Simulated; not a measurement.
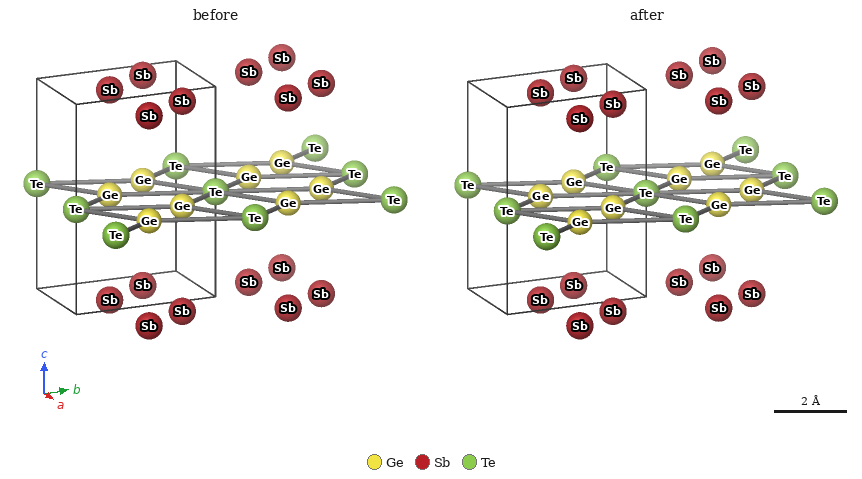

The structure of crystalline Ge₂Sb₂Te (a generated structure, set up in P6/mmm) before (left) and after (right) a relaxation, at one scale.

A ball-and-stick model of the cell of the calculation, repeated 2 × 2 × 1 with one cell outlined, seen slightly off an axis.

Theory: DFT PBE, scalar-relativistic, plane waves, PAW. (plane-wave cutoff 420 eV; k-point mesh 12 × 12 × 6; occupations gaussian; smearing width 0.1 eV; no spin polarisation; cell and atoms relaxed; force threshold 0.01 eV/Å; at most 80 steps)

### What changed between the two?

The energy falls by 10.3 meV per cell of the calculation in 2 accepted moves (3 points after the start). All forces vanish by symmetry, so only the cell relaxes. Pressure: −0.73 GPa at the start and −0.02 GPa at the end. The SCF was repeated once at an unchanged geometry on a basis and grid sized afresh for the cell, which shifted the energy by 0.4 meV per cell of the calculation at most. The atoms keep their places relative to the cell (all moves are under 0.005 Å). Cell: a = b 5.249 → 5.240 Å (−0.2 %), c 5.939 → 5.854 Å (−1.4 %). Volume −1.8 %. Some distances before and after: Ge–Te 3.031 → 3.025 Å. The space group stays P6/mmm (No. 191). Cost: 3.1 min on 1 thread of AMD EPYC (Zen 3) (shared host), peak memory 0.68 GiB.

Limits of the set-up: without a dispersion correction the spacing of layers or molecules that only dispersion holds together is unreliable.
